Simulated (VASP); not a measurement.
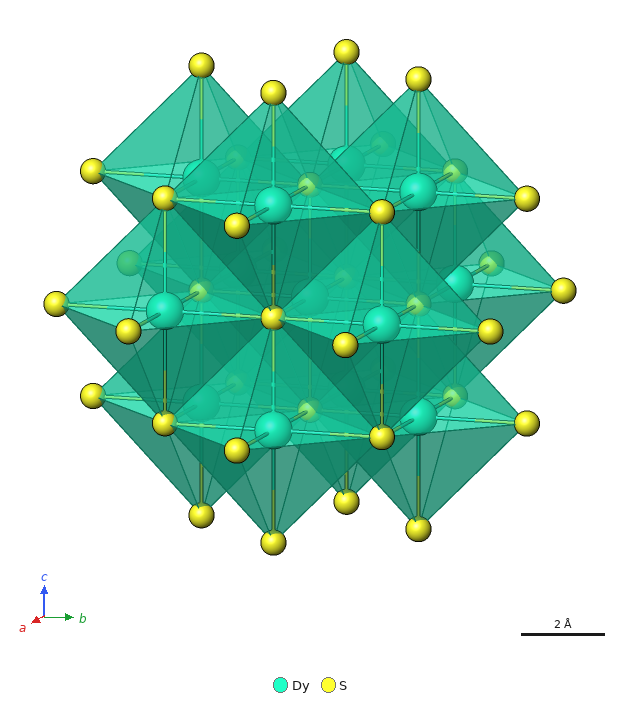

Fig. 1: The input geometry (polyhedral view of the cell 4 times as large as that of the calculation, set on its symmetry axes, seen slightly off an axis; polyhedra are completed across the faces of the cell).

**Run report: DyS, geometry relaxation (part 1 of 7)**

System: DyS (2 atoms in the cell).
Method: Kohn-Sham DFT of a periodic cell, PBE, VASP PAW PBE potentials, recommended (VASP 6.6.1).

The structure was built on a prototype by a generator; it need not be a known phase. The run did not end well. It belongs to a series of runs on one base structure; here: xc = PBE.

## OSZICAR
```
N       E                     dE             d eps       ncg     rms          rms(c)
DAV:   1     0.155551349879E+03    0.15555E+03   -0.10178E+04  1676   0.715E+03
DAV:   2     0.123841470879E+02   -0.14317E+03   -0.13211E+03  1620   0.501E+02
DAV:   3    -0.121309862586E+02   -0.24515E+02   -0.23709E+02  1924   0.141E+02
DAV:   4    -0.151674366697E+02   -0.30365E+01   -0.30094E+01  2516   0.377E+01
DAV:   5    -0.153153067142E+02   -0.14787E+00   -0.14756E+00  2084   0.966E+00    0.187E+01
RMM:   6    -0.172392293531E+02   -0.19239E+01   -0.98916E+00  1592   0.667E+01    0.352E+01
RMM:   7    -0.159000381808E+02    0.13392E+01   -0.40999E+00  1525   0.387E+01    0.112E+01
RMM:   8    -0.161874993588E+02   -0.28746E+00   -0.80232E-01  1553   0.191E+01    0.580E+00
RMM:   9    -0.162972406229E+02   -0.10974E+00   -0.16874E-01  1792   0.656E+00    0.356E+00
RMM:  10    -0.163289610176E+02   -0.31720E-01   -0.16161E-01  1597   0.841E+00    0.378E+00
RMM:  11    -0.162843840853E+02    0.44577E-01   -0.69635E-02  1672   0.476E+00    0.199E+00
RMM:  12    -0.163121250623E+02   -0.27741E-01   -0.39056E-02  1861   0.310E+00    0.150E+00
RMM:  13    -0.163128898114E+02   -0.76475E-03   -0.27412E-02  1824   0.208E+00    0.102E+00
RMM:  14    -0.163118930054E+02    0.99681E-03   -0.14905E-02  1886   0.181E+00    0.590E-01
RMM:  15    -0.163124268547E+02   -0.53385E-03   -0.12647E-02  1924   0.165E+00    0.336E-01
RMM:  16    -0.163142216572E+02   -0.17948E-02   -0.16791E-02  1899   0.135E+00    0.604E-01
RMM:  17    -0.163154426006E+02   -0.12209E-02   -0.11722E-02  1904   0.119E+00    0.491E-01
RMM:  18    -0.163159472011E+02   -0.50460E-03   -0.45026E-03  1969   0.112E+00    0.430E-01
RMM:  19    -0.163161383412E+02   -0.19114E-03   -0.24002E-03  1949   0.997E-01    0.338E-01
RMM:  20    -0.163163069420E+02   -0.16860E-03   -0.23819E-03  1897   0.919E-01    0.604E-01
RMM:  21    -0.163165464328E+02   -0.23949E-03   -0.30762E-03  1939   0.813E-01    0.808E-01
RMM:  22    -0.163165184661E+02    0.27967E-04   -0.55954E-04  1999   0.756E-01    0.708E-01
RMM:  23    -0.163161004702E+02    0.41800E-03    0.27815E-03  1930   0.716E-01    0.807E-01
RMM:  24    -0.163152142073E+02    0.88626E-03    0.60549E-03  1976   0.669E-01    0.137E+00
RMM:  25    -0.163130792806E+02    0.21349E-02    0.14697E-02  1965   0.645E-01    0.275E+00
RMM:  26    -0.163081703017E+02    0.49090E-02    0.29433E-02  1986   0.641E-01    0.707E+00
RMM:  27    -0.163065270947E+02    0.16432E-02    0.16750E-02  1941   0.632E-01    0.693E-01
RMM:  28    -0.163058095248E+02    0.71757E-03    0.52732E-03  2003   0.547E-01    0.891E-01
RMM:  29    -0.163043370687E+02    0.14725E-02    0.10875E-02  1881   0.504E-01    0.176E+00
RMM:  30    -0.163010179342E+02    0.33191E-02    0.21226E-02  1940   0.506E-01    0.433E+00
RMM:  31    -0.162966409966E+02    0.43769E-02    0.71919E-02  1883   0.545E-01    0.820E-01
RMM:  32    -0.162963403895E+02    0.30061E-03    0.18851E-03  1983   0.471E-01    0.676E-01
RMM:  33    -0.162960252430E+02    0.31515E-03    0.19738E-03  1826   0.428E-01    0.492E-01
RMM:  34    -0.162956343328E+02    0.39091E-03    0.24560E-03  1920   0.412E-01    0.422E-01
RMM:  35    -0.162948413718E+02    0.79296E-03    0.57640E-03  1783   0.400E-01    0.638E-01
RMM:  36    -0.162934148670E+02    0.14265E-02    0.99777E-03  1786   0.406E-01    0.131E+00
RMM:  37    -0.162908357591E+02    0.25791E-02    0.14518E-02  1745   0.415E-01    0.309E+00
RMM:  38    -0.162855091070E+02    0.53267E-02    0.56002E-02  1736   0.446E-01    0.651E-01
RMM:  39    -0.162852502875E+02    0.25882E-03    0.79752E-04  1979   0.398E-01    0.607E-01
RMM:  40    -0.162848907403E+02    0.35955E-03    0.16370E-03  1950   0.393E-01    0.459E-01
RMM:  41    -0.162844658720E+02    0.42487E-03    0.20323E-03  1862   0.390E-01    0.481E-01
RMM:  42    -0.162839882223E+02    0.47765E-03    0.22268E-03  1671   0.384E-01    0.528E-01
RMM:  43    -0.162834654377E+02    0.52278E-03    0.22942E-03  1630   0.387E-01    0.641E-01
RMM:  44    -0.162828242818E+02    0.64116E-03    0.30076E-03  1614   0.393E-01    0.625E-01
RMM:  45    -0.162820711608E+02    0.75312E-03    0.35689E-03  1575   0.402E-01    0.396E-01
RMM:  46    -0.162812347773E+02    0.83638E-03    0.37268E-03  1550   0.413E-01    0.798E-01
RMM:  47    -0.162801911808E+02    0.10436E-02    0.50102E-03  1538   0.426E-01    0.112E+00
RMM:  48    -0.162789931936E+02    0.11980E-02    0.55881E-03  1509   0.442E-01    0.168E+00
RMM:  49    -0.162775613140E+02    0.14319E-02    0.67753E-03  1493   0.460E-01    0.224E+00
RMM:  50    -0.162759195805E+02    0.16417E-02    0.74877E-03  1480   0.480E-01    0.290E+00
RMM:  51    -0.162739311921E+02    0.19884E-02    0.93023E-03  1468   0.504E-01    0.356E+00
RMM:  52    -0.162715861512E+02    0.23450E-02    0.10870E-02  1456   0.529E-01    0.450E+00
RMM:  53    -0.162688212296E+02    0.27649E-02    0.12666E-02  1445   0.558E-01    0.565E+00
RMM:  54    -0.162655510986E+02    0.32701E-02    0.14844E-02  1421   0.590E-01    0.701E+00
RMM:  55    -0.162617263077E+02    0.38248E-02    0.16942E-02  1412   0.626E-01    0.865E+00
RMM:  56    -0.162571955583E+02    0.45307E-02    0.19930E-02  1402   0.666E-01    0.102E+01
RMM:  57    -0.162519583007E+02    0.52373E-02    0.22136E-02  1375   0.709E-01    0.124E+01
RMM:  58    -0.162459062739E+02    0.60520E-02    0.24655E-02  1379   0.757E-01    0.150E+01
RMM:  59    -0.162390684930E+02    0.68378E-02    0.26030E-02  1347   0.808E-01    0.180E+01
RMM:  60    -0.162314298731E+02    0.76386E-02    0.26776E-02  1345   0.864E-01    0.212E+01
RMM:  61    -0.162230840973E+02    0.83458E-02    0.25896E-02  1329   0.922E-01    0.246E+01
RMM:  62    -0.162141883852E+02    0.88957E-02    0.23498E-02  1321   0.981E-01    0.274E+01
RMM:  63    -0.162053942646E+02    0.87941E-02    0.18947E-02  1310   0.103E+00    0.258E+01
RMM:  64    -0.161974766554E+02    0.79176E-02    0.17180E-02  1313   0.998E-01    0.213E+01
RMM:  65    -0.161900265626E+02    0.74501E-02    0.19796E-02  1336   0.923E-01    0.205E+01
RMM:  66    -0.161835665480E+02    0.64600E-02    0.16603E-02  1689   0.932E-01    0.172E+01
RMM:  67    -0.161780154129E+02    0.55511E-02    0.12169E-02  1806   0.878E-01    0.121E+01
RMM:  68    -0.161746176038E+02    0.33978E-02    0.51374E-03  2091   0.786E-01    0.668E+00
RMM:  69    -0.161727661859E+02    0.18514E-02    0.11176E-04  2044   0.610E-01    0.405E+00
RMM:  70    -0.161716635024E+02    0.11027E-02   -0.45983E-04  1931   0.473E-01    0.340E+00
RMM:  71    -0.161711756309E+02    0.48787E-03   -0.11604E-03  1765   0.467E-01    0.325E+00
RMM:  72    -0.161700797697E+02    0.10959E-02   -0.47781E-04  2016   0.486E-01    0.325E+00
RMM:  73    -0.161687872818E+02    0.12925E-02   -0.45468E-04  2021   0.482E-01    0.342E+00
RMM:  74    -0.161679370561E+02    0.85023E-03   -0.82553E-04  1607   0.422E-01    0.354E+00
RMM:  75    -0.161665502134E+02    0.13868E-02   -0.69181E-04  2027   0.487E-01    0.446E+00
RMM:  76    -0.161648545043E+02    0.16957E-02   -0.48021E-04  2096   0.602E-01    0.631E+00
RMM:  77    -0.161627295802E+02    0.21249E-02   -0.39541E-04  2110   0.738E-01    0.870E+00
RMM:  78    -0.161608071048E+02    0.19225E-02   -0.48470E-04  2108   0.705E-01    0.103E+01
RMM:  79    -0.161592828678E+02    0.15242E-02   -0.17515E-04  2060   0.621E-01    0.112E+01
RMM:  80    -0.161581900281E+02    0.10928E-02   -0.20815E-03  1971   0.524E-01    0.112E+01
RMM:  81    -0.161592560815E+02   -0.10661E-02   -0.50109E-03  2128   0.106E+00    0.440E+00
RMM:  82    -0.161591705893E+02    0.85492E-04   -0.41432E-03  2095   0.527E-01    0.407E+00
RMM:  83    -0.161586633156E+02    0.50727E-03   -0.37928E-03  1859   0.422E-01    0.443E+00
RMM:  84    -0.161580695449E+02    0.59377E-03   -0.35034E-03  1648   0.390E-01    0.380E+00
RMM:  85    -0.161575371238E+02    0.53242E-03   -0.34711E-03  1391   0.350E-01    0.387E+00
RMM:  86    -0.161567848133E+02    0.75231E-03   -0.31343E-03  1472   0.369E-01    0.360E+00
RMM:  87    -0.161557958322E+02    0.98898E-03   -0.31866E-03  1814   0.390E-01    0.291E+00
RMM:  88    -0.161547403312E+02    0.10555E-02   -0.26362E-03  1878   0.410E-01    0.235E+00
RMM:  89    -0.161536753601E+02    0.10650E-02   -0.38284E-03  1998   0.442E-01    0.240E+00
RMM:  90    -0.161524357385E+02    0.12396E-02   -0.19473E-03  2002   0.471E-01    0.364E+00
RMM:  91    -0.161510811238E+02    0.13546E-02   -0.19074E-03  2057   0.507E-01    0.536E+00
RMM:  92    -0.161495650889E+02    0.15160E-02    0.11702E-04  2029   0.510E-01    0.726E+00
RMM:  93    -0.161479122559E+02    0.16528E-02    0.19566E-03  1965   0.485E-01    0.888E+00
RMM:  94    -0.161460315888E+02    0.18807E-02    0.52357E-03  1705   0.440E-01    0.999E+00
RMM:  95    -0.161437177526E+02    0.23138E-02    0.90585E-03  1464   0.431E-01    0.104E+01
RMM:  96    -0.161407555218E+02    0.29622E-02    0.11782E-02  1399   0.436E-01    0.836E+00
RMM:  97    -0.161380091688E+02    0.27464E-02    0.96270E-03  1534   0.475E-01    0.745E+00
RMM:  98    -0.161353992984E+02    0.26099E-02    0.64875E-03  1587   0.467E-01    0.720E+00
RMM:  99    -0.161333388104E+02    0.20605E-02    0.12886E-03  1253   0.453E-01    0.897E+00
RMM: 100    -0.161320316913E+02    0.13071E-02   -0.66356E-04  1539   0.453E-01    0.123E+01
RMM: 101    -0.161311928214E+02    0.83887E-03    0.10772E-03  1880   0.409E-01    0.122E+01
RMM: 102    -0.161306271462E+02    0.56568E-03    0.29319E-03  1307   0.348E-01    0.129E+01
RMM: 103    -0.161298008343E+02    0.82631E-03    0.33926E-03  1764   0.392E-01    0.125E+01
RMM: 104    -0.161287461948E+02    0.10546E-02    0.41290E-03  2057   0.438E-01    0.115E+01
RMM: 105    -0.161275083169E+02    0.12379E-02    0.42105E-03  2089   0.525E-01    0.925E+00
RMM: 106    -0.161254845411E+02    0.20238E-02    0.45715E-03  2115   0.829E-01    0.320E+00
RMM: 107    -0.161246740338E+02    0.81051E-03    0.35405E-03  2062   0.539E-01    0.336E+00
RMM: 108    -0.161239766202E+02    0.69741E-03    0.45055E-03  1832   0.460E-01    0.344E+00
RMM: 109    -0.161232984745E+02    0.67815E-03    0.31561E-03  1825   0.441E-01    0.344E+00
RMM: 110    -0.161224861879E+02    0.81229E-03    0.48761E-03  1643   0.425E-01    0.342E+00
RMM: 111    -0.161216974979E+02    0.78869E-03    0.36120E-03  2005   0.519E-01    0.257E+00
RMM: 112    -0.161208547957E+02    0.84270E-03    0.55006E-03  1630   0.427E-01    0.258E+00
RMM: 113    -0.161200036617E+02    0.85113E-03    0.48482E-03  1447   0.412E-01    0.257E+00
RMM: 114    -0.161186950111E+02    0.13087E-02    0.61603E-03  2074   0.579E-01    0.269E+00
RMM: 115    -0.161179287109E+02    0.76630E-03    0.51753E-03  1714   0.454E-01    0.262E+00
RMM: 116    -0.161161150805E+02    0.18136E-02    0.62381E-03  2119   0.866E-01    0.311E+00
RMM: 117    -0.161147897449E+02    0.13253E-02    0.52928E-03  2119   0.726E-01    0.311E+00
RMM: 118    -0.161135527337E+02    0.12370E-02    0.64500E-03  2084   0.716E-01    0.322E+00
RMM: 119    -0.161125434820E+02    0.10093E-02    0.58324E-03  2054   0.628E-01    0.335E+00
RMM: 120    -0.161114953502E+02    0.10481E-02    0.61444E-03  2070   0.640E-01
   1 F= -.16111495E+02 E0= -.16090706E+02  d E =-.161115E+02  mag=     3.9939
       N       E                     dE             d eps       ncg     rms          rms(c)
DAV:   1    -0.648435692290E+02   -0.48731E+02   -0.41587E+02  1560   0.328E+02    0.191E+03
RMM:   2     0.302188261943E+03    0.36703E+03    0.46596E+03  1532   0.287E+03    0.213E+04
RMM:   3     0.342474731183E+03    0.40286E+02    0.53786E+02  1493   0.212E+03    0.136E+04
RMM:   4     0.311268799193E+03   -0.31206E+02   -0.32531E+02  1965   0.148E+02    0.224E+03
RMM:   5     0.368197113793E+03    0.56928E+02   -0.50559E+02  1817   0.257E+02    0.368E+03
RMM:   6     0.347973259711E+03   -0.20224E+02   -0.12519E+02  1862   0.198E+02    0.345E+03
RMM:   7     0.341264662134E+03   -0.67086E+01   -0.62132E+01  1865   0.957E+01    0.251E+03
RMM:   8     0.328396097629E+03   -0.12869E+02   -0.92417E+01  1837   0.842E+01    0.259E+03
RMM:   9     0.337474464199E+03    0.90784E+01   -0.58360E+01  1801   0.991E+01    0.207E+03
RMM:  10     0.313574065010E+03   -0.23900E+02   -0.16593E+02  1950   0.856E+01    0.162E+03
RMM:  11     0.275629448700E+03   -0.37945E+02   -0.17829E+02  1910   0.631E+01    0.210E+03
RMM:  12     0.257413512113E+03   -0.18216E+02   -0.71735E+01  1918   0.394E+01    0.195E+03
RMM:  13     0.352697094979E+03    0.95284E+02   -0.23795E+02  2076   0.141E+02    0.263E+03
RMM:  14     0.344069909584E+03   -0.86272E+01   -0.26407E+01  1847   0.454E+01    0.278E+03
RMM:  15     0.342119924446E+03   -0.19500E+01   -0.99208E+00  1919   0.235E+01    0.273E+03
RMM:  16     0.344048738997E+03    0.19288E+01   -0.91649E+00  1899   0.187E+01    0.289E+03
RMM:  17     0.348963829870E+03    0.49151E+01   -0.74661E+01  1963   0.458E+01    0.326E+03
RMM:  18     0.347509079287E+03   -0.14548E+01   -0.17180E+01  1909   0.272E+01    0.344E+03
RMM:  19     0.346885427943E+03   -0.62365E+00   -0.63934E+00  1852   0.241E+01    0.341E+03
RMM:  20     0.338125055047E+03   -0.87604E+01   -0.43670E+01  1995   0.432E+01    0.308E+03
RMM:  21     0.329295596593E+03   -0.88295E+01   -0.25714E+01  1958   0.274E+01    0.310E+03
RMM:  22     0.327902340417E+03   -0.13933E+01   -0.48756E+00  1913   0.160E+01    0.302E+03
RMM:  23     0.324953907236E+03   -0.29484E+01   -0.54846E+00  1915   0.133E+01    0.307E+03
RMM:  24     0.331731308822E+03    0.67774E+01   -0.18753E+00  1825   0.197E+01    0.263E+03
RMM:  25     0.340994788825E+03    0.92635E+01   -0.13608E+01  1992   0.331E+01    0.217E+03
RMM:  26     0.345124424273E+03    0.41296E+01   -0.28772E+01  1997   0.341E+01    0.188E+03
RMM:  27     0.345395425943E+03    0.27100E+00   -0.19307E+01  1996   0.338E+01    0.166E+03
RMM:  28     0.345365814500E+03   -0.29611E-01   -0.14113E+00  1904   0.195E+01    0.123E+03
RMM:  29     0.345783827693E+03    0.41801E+00   -0.64156E-01  1917   0.198E+01    0.769E+02
RMM:  30     0.346142109764E+03    0.35828E+00    0.58905E-01  1849   0.167E+01    0.460E+02
RMM:  31     0.346179110798E+03    0.37001E-01    0.25297E-01  1876   0.168E+01    0.287E+02
RMM:  32     0.346028044055E+03   -0.15107E+00   -0.74323E-02  1884   0.163E+01    0.308E+02
RMM:  33     0.346213811087E+03    0.18577E+00    0.77905E-01  1874   0.153E+01    0.335E+02
RMM:  34     0.346269548949E+03    0.55738E-01    0.43208E-01  1884   0.160E+01    0.266E+02
RMM:  35     0.346617944577E+03    0.34840E+00    0.66821E-01  1855   0.162E+01    0.148E+02
RMM:  36     0.346901893623E+03    0.28395E+00    0.39270E-01  1893   0.171E+01    0.539E+01
RMM:  37     0.347100458594E+03    0.19856E+00    0.43872E-01  1894   0.177E+01    0.112E+01
RMM:  38     0.347238316474E+03    0.13786E+00    0.26247E-01  1938   0.175E+01    0.174E+01
RMM:  39     0.347397287021E+03    0.15897E+00    0.28030E-01  1906   0.183E+01    0.187E+01
RMM:  40     0.347535986727E+03    0.13870E+00    0.54571E-02  1923   0.189E+01    0.173E+01
RMM:  41     0.347677766969E+03    0.14178E+00    0.19105E-01  1948   0.194E+01    0.125E+01
RMM:  42     0.347787869251E+03    0.11010E+00   -0.62261E-02  1946   0.198E+01    0.774E+00
RMM:  43     0.347912560345E+03    0.12469E+00    0.18158E-01  1971   0.198E+01    0.714E+00
RMM:  44     0.348008809376E+03    0.96249E-01   -0.93808E-02  1945   0.199E+01    0.474E+00
RMM:  45     0.348129053351E+03    0.12024E+00    0.16500E-01  1933   0.201E+01    0.474E+00
RMM:  46     0.348218717926E+03    0.89665E-01   -0.13650E-01  1884   0.201E+01    0.467E+00
RMM:  47     0.348334996683E+03    0.11628E+00    0.14424E-01  1883   0.204E+01    0.473E+00
RMM:  48     0.348418509111E+03    0.83512E-01   -0.18071E-01  1901   0.203E+01    0.538E+00
RMM:  49     0.348531574464E+03    0.11307E+00    0.12833E-01  1889   0.207E+01    0.472E+00
RMM:  50     0.348608161984E+03    0.76588E-01   -0.23684E-01  1934   0.207E+01    0.309E+00
RMM:  51     0.348719383309E+03    0.11122E+00    0.12059E-01  1940   0.211E+01    0.254E+00
RMM:  52     0.348789805490E+03    0.70422E-01   -0.28356E-01  1872   0.210E+01    0.386E+00
RMM:  53     0.348900134958E+03    0.11033E+00    0.12258E-01  1860   0.213E+01    0.496E+00
RMM:  54     0.348971236239E+03    0.71101E-01   -0.26685E-01  1803   0.213E+01    0.547E+00
RMM:  55     0.349082447744E+03    0.11121E+00    0.13990E-01  1851   0.216E+01    0.610E+00
RMM:  56     0.349152192625E+03    0.69745E-01   -0.27543E-01  1862   0.215E+01    0.628E+00
RMM:  57     0.349265990771E+03    0.11380E+00    0.17015E-01  1894   0.219E+01    0.694E+00
RMM:  58     0.349326152101E+03    0.60161E-01   -0.36392E-01  1914   0.219E+01    0.656E+00
RMM:  59     0.349442136811E+03    0.11598E+00    0.19860E-01  1751   0.223E+01    0.721E+00
RMM:  60     0.349507779389E+03    0.65643E-01   -0.30135E-01  1813   0.221E+01    0.767E+00
RMM:  61     0.349626147847E+03    0.11837E+00    0.23300E-01  1902   0.225E+01    0.815E+00
RMM:  62     0.349692450665E+03    0.66303E-01   -0.28320E-01  1752   0.224E+01    0.883E+00
RMM:  63     0.349811617135E+03    0.11917E+00    0.25326E-01  1821   0.228E+01    0.967E+00
RMM:  64     0.349882752941E+03    0.71136E-01   -0.22461E-01  1894   0.227E+01    0.103E+01
RMM:  65     0.350001388363E+03    0.11864E+00    0.26198E-01  1676   0.230E+01    0.113E+01
RMM:  66     0.350069055108E+03    0.67667E-01   -0.24593E-01  1693   0.229E+01    0.120E+01
RMM:  67     0.350186746391E+03    0.11769E+00    0.26337E-01  1775   0.233E+01    0.131E+01
RMM:  68     0.350251227270E+03    0.64481E-01   -0.26555E-01  1700   0.232E+01    0.138E+01
RMM:  69     0.350369412203E+03    0.11818E+00    0.28111E-01  1796   0.235E+01    0.151E+01
RMM:  70     0.350429850744E+03    0.60439E-01   -0.29253E-01  1755   0.234E+01    0.158E+01
RMM:  71     0.350551327837E+03    0.12148E+00    0.32436E-01  1754   0.237E+01    0.168E+01
RMM:  72     0.350614322085E+03    0.62994E-01   -0.25418E-01  1708   0.237E+01    0.174E+01
RMM:  73     0.350733207061E+03    0.11888E+00    0.31907E-01  1762   0.240E+01    0.186E+01
RMM:  74     0.350800370306E+03    0.67163E-01   -0.19070E-01  1766   0.239E+01    0.194E+01
RMM:  75     0.350916384497E+03    0.11601E+00    0.31216E-01  1706   0.243E+01    0.204E+01
RMM:  76     0.350980411235E+03    0.64027E-01   -0.19867E-01  1667   0.242E+01    0.212E+01
RMM:  77     0.351090553871E+03    0.11014E+00    0.27603E-01  1769   0.245E+01    0.219E+01
RMM:  78     0.351155653468E+03    0.65100E-01   -0.16654E-01  1690   0.245E+01    0.227E+01
RMM:  79     0.351264855458E+03    0.10920E+00    0.28515E-01  1703   0.247E+01    0.237E+01
RMM:  80     0.351325421746E+03    0.60566E-01   -0.19221E-01  1701   0.247E+01    0.245E+01
RMM:  81     0.351435339322E+03    0.10992E+00    0.31149E-01  1687   0.250E+01    0.255E+01
RMM:  82     0.351497154357E+03    0.61815E-01   -0.16694E-01  1964   0.249E+01    0.259E+01
RMM:  83     0.351604815483E+03    0.10766E+00    0.30519E-01  1755   0.252E+01    0.269E+01
RMM:  84     0.351662965296E+03    0.58150E-01   -0.18293E-01  1736   0.251E+01    0.277E+01
```

Timing: the PBE cell relaxation behind this (2 atoms in its input) was stopped at its time limit after 55 min of wall time on one MPI rank of Intel Xeon Platinum 8488C (Sapphire Rapids). Command: `mpirun -np 1 vasp_std > vasp.out`. The host was shared, so the time is rough.
